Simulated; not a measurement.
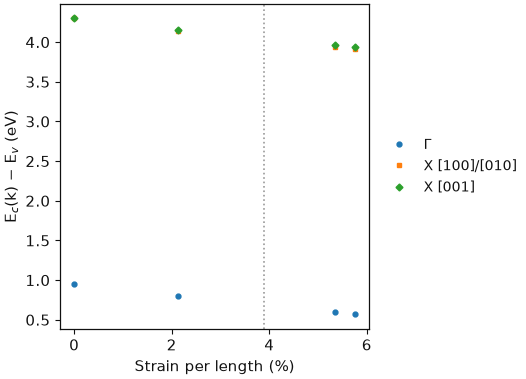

Lowest conduction level at each named k point, counted from the valence-band top at L. The names follow the standardised cell of this lattice; in reduced coordinates of the cell that was run, L is (0.5, 0.5, 0.5). One run is left out (dotted line).

System: rocksalt ZnO, space group Fm-3m, 2 atoms in the primitive cell, relaxed with r2SCAN; unstrained, cubic a = 4.268 Å. The cell is strained along z with the other two lengths held; symmetry fixes the atoms. Points keep the names and reduced coordinates of the unstrained primitive cell. Computed with an electronic-structure code: PBE, built-in PAW set, no spin polarisation, no spin-orbit coupling, 10×10×10 k mesh, 420 eV cutoff.

| strain | Γ (eV) | X [100]/[010] (eV) | X [001] (eV) |
| --- | --- | --- | --- |
| 0 % | 0.95 | 4.30 | 4.30 |
| +2.13 % | 0.79 | 4.14 | 4.16 |
| +5.34 % | 0.59 | 3.94 | 3.96 |
| +5.76 % | 0.57 | 3.91 | 3.94 |

Fill in the row for +3.89 %.

Answer. Fits through the other points give 0.69 eV at Γ, 4.03 eV at X [100]/[010] and 4.05 eV at X [001] (straight lines). The run itself gives 0.68, 4.02 and 4.05 eV, within 0.01 eV of the estimates.

The strain splits the twofold valence top at L, and levels count from its highest part. LDA, GGA and most meta-GGA functionals understate gaps. The usual form of ZnO is wurtzite.

Time and hardware: 5 timed runs behind this (PBE single point; inputs of 2 atoms) took 0.44 to 5.5 s of wall time each (median 0.76 s), on 2 to 4 threads (processor not recorded). The program was a development build.
